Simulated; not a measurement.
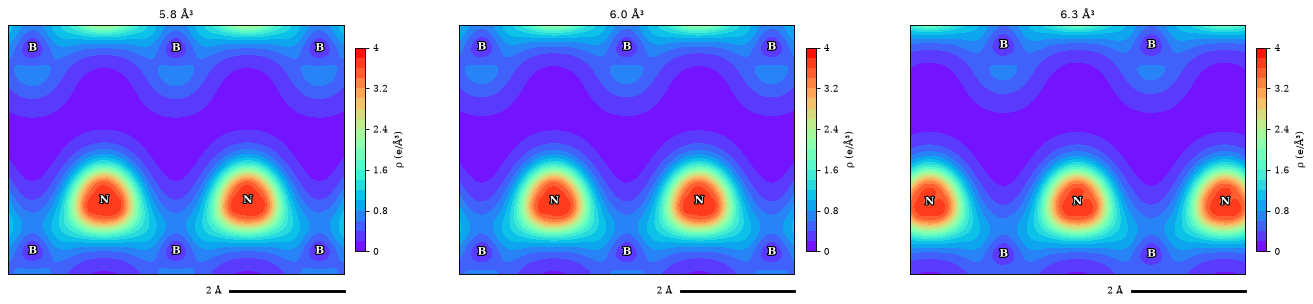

BN. The valence charge density (pseudo) of cells scaled evenly to different volumes (given per atom above each panel), on the (011̄) plane of each (indices in the axes of the cell below), at one length scale and on one colour scale.

A structure generated by program, which may or may not match a known phase.

Theory: DFT PBE, scalar-relativistic, plane waves, PAW.

In a PAW calculation such maps are meaningful between the atoms, not at the nuclei.

The largest cell:

```yaml
crystal:
  lattice:
    - [0.00000, 1.84789, 1.84789]
    - [1.84789, 0.00000, 1.84789]
    - [1.84789, 1.84789, 0.00000]
  atoms:
    - { symbol: B, position: [0.25000, 0.25000, 0.25000] }
    - { symbol: N, position: [0.50000, 0.50000, 0.50000] }
```

| volume (Å³/atom) | B–N contact in the plane (Å) | ρ at its midpoint (e/Å³) | pressure (GPa) | gap on the mesh (eV) | 
| --- | --- | --- | --- | --- |
| 5.77 | 1.554 | 1.464 | 12.0 | 4.49 | 
| 5.95 | 1.570 | 1.417 | 0.0 | 4.46 | 
| 6.13 | 1.585 | ? | ? | ? | 
| 6.31 | 1.600 | 1.333 | −19.4 | 4.40 | 

> Estimate the missing row, and compare with the calculation.

Over the known rows ln ρ falls by 2.04 per Å of B–N distance (a least-squares line), which gives 1.374 e/Å³ at 1.585 Å; the calculation gives 1.372 e/Å³. For the pressure, a straight line in volume between the neighbouring rows gives −9.7 GPa; the calculation gives −10.4, lower because pressure rises ever faster on compression. For the gap on the mesh, a straight line in volume between the neighbouring rows gives 4.43 eV; the calculation gives 4.43.

Run times: 4 timed runs behind this (PBE single point; inputs of 2 atoms) needed 2.2 to 30 s of wall time each, on one thread of Arm Neoverse N1. Launch command: `dft run input.yaml --threads 1 --pin off --max-ram 2560MiB --backend cpu --events-out ev --progress --plain --runs-dir out`. The hosts were shared with other jobs. The program was a development build.
